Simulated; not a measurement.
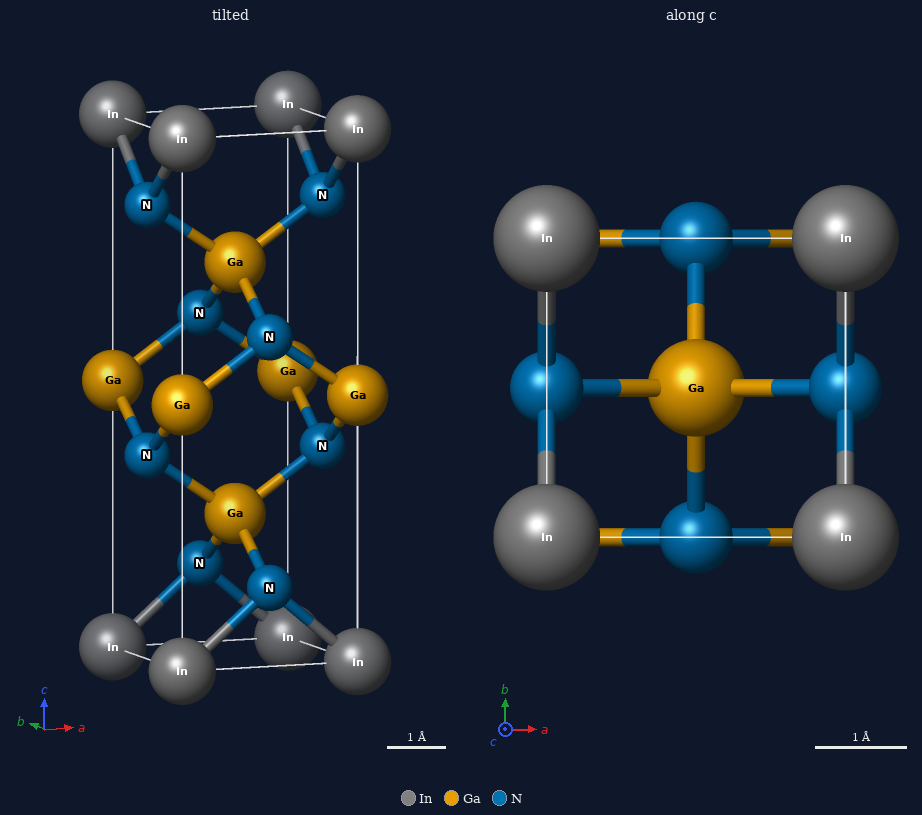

Ball-and-stick drawing of the structure, looking slightly off an axis and along the c axis. The lines enclose the conventional unit cell; boundary atoms appear with their images. Cell: a = 3.29 Å, b = 3.29 Å, c = 9.40 Å, α = 90.00°, β = 90.00°, γ = 90.00°.

It goes back to a structure type filled with these elements by a generator (whether the compound takes this form wasn't checked). Earlier steps of the study, as a rule a relaxation of our own, may have changed the cell and positions, so they can lie some per cent off the listed ones. The program was used for an electronic-structure calculation on it.

Q: What is this?

A: The structure is one of InGa3N4. The lattice is primitive tetragonal and the space group P-4m2 (No. 115). It has 8 atoms to the cell (1 In, 3 Ga, 4 N). Each In atom has four N in a distorted tetrahedral arrangement at about 2.2 Å around it. The neighbours of Ga are four N in a tetrahedral arrangement at about 2.0 Å. N takes two kinds of site: 2g with two In and two Ga in a distorted tetrahedral arrangement (about 2.2 Å to In, 2.0 Å to Ga); 2g with four Ga in a tetrahedral arrangement at about 2.0 Å. The bonds build a three-dimensional framework.

Electronic-structure method: DFT PBE, scalar-relativistic, plane waves, PAW. Parameters: E_cut = 420 eV, 8×8×4 k-points, Gaussian smearing of 0.02 eV, no spin polarisation.

Q: Is the electronic structure metallic or gapped?

A: A semiconductor at this level, with a gap of 0.74 eV, direct.

Q: What does a Bader analysis give?

A: In +1.43 e; Ga +1.53 e; N -1.53 to -1.49 e.

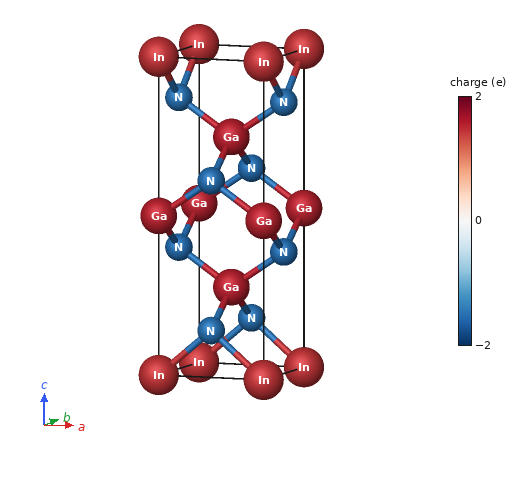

The atoms coloured by those charges. The run's cell of 8 atoms is drawn.

Q: Is the structure relaxed at this level of theory?

A: Yes. All forces vanish to within 0.01 eV/Å. The pressure is 0.0 GPa, close to zero.

The PBE single point behind this (8 atoms in its input) needed 27 s of wall time on 4 threads of Intel Xeon 6975P-C (Granite Rapids), with a peak memory of 0.8 GiB. Command: `dft run input.yaml --threads 4 --pin off --max-ram 8192MiB --backend cpu --events-out ev --progress --plain --runs-dir out`. The host was shared, and the program was a development build.
